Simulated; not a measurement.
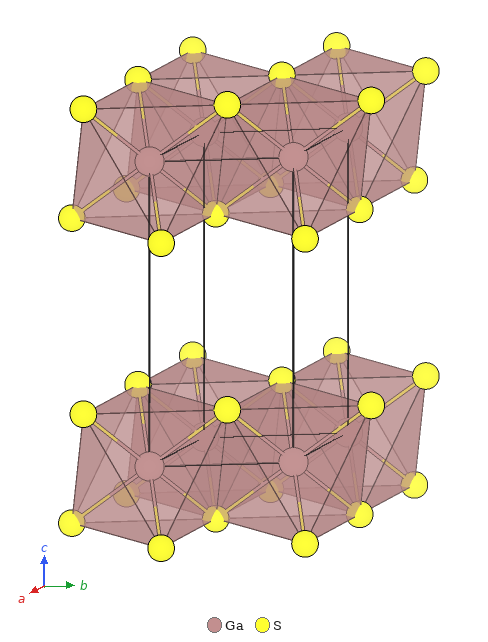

The image is a polyhedral drawing of a crystal, viewed slightly off an axis. The box is the conventional unit cell; atoms on or close to its faces, edges and corners are drawn wherever they repeat. A few atoms beyond the faces are included. Cell: a = 3.35 Å, b = 3.35 Å, c = 7.21 Å, α = 90.00°, β = 90.00°, γ = 120.00°.

It goes back to a structure type filled with these elements by a generator (whether the compound takes this form wasn't checked). Earlier steps of the study, as a rule a relaxation of our own, may have changed the cell and positions, so they can lie some per cent off the listed ones. It was run through an electronic-structure code as a DFT input.

Q: Describe the crystal.

A: Its composition is GaS₂. It belongs to space group P-3m1 (No. 164) and has a primitive hexagonal lattice. It belongs to the family called cadmium iodide (CdI₂, 1T) type. With Z = 1, the cell contains 1 Ga, 2 S. The polyhedra are GaS6 octahedra; they share edges. Each Ga atom is coordinated by six S in an octahedral arrangement at about 2.4 Å. S sits among three Ga in a trigonal pyramidal arrangement at about 2.4 Å.

Level of theory and settings: DFT PBE, scalar-relativistic, plane waves, PAW, wavefunction cutoff 420 eV, an 18×18×8 grid in reciprocal space, Gaussian smearing of 0.1 eV, no spin polarisation.

Q: What is the electronic character?

A: No gap: in this calculation bands cross the Fermi level.

Q: How are the electrons shared out in a Bader analysis?

A: Ga +1.21 e; S -0.60 e.

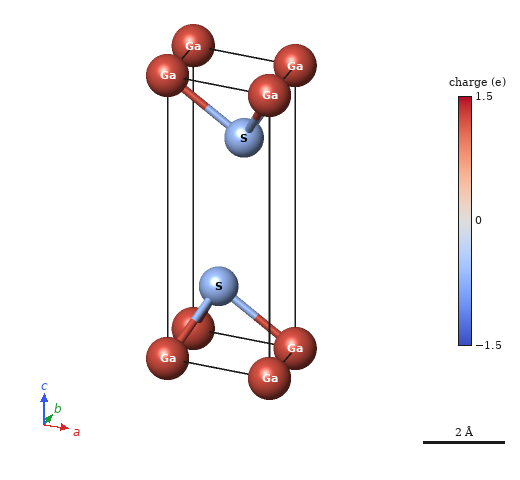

The atoms coloured by those charges. The run's cell of 3 atoms is drawn.

Q: Do the forces and the stress vanish for this geometry?

A: Yes. All forces vanish to within 0.01 eV/Å. The pressure is 0.0 GPa, close to zero.

Time and hardware: the PBE single point behind this (3 atoms in its input) took 50 s on one thread of Intel Xeon Platinum 8488C (Sapphire Rapids), with a peak memory of 0.71 GiB. Launch command: `dft run input.yaml --threads 1 --pin off --max-ram 2560MiB --backend cpu --events-out ev --progress --plain --runs-dir out`. The host was shared, so the time is rough. The program was a development build.
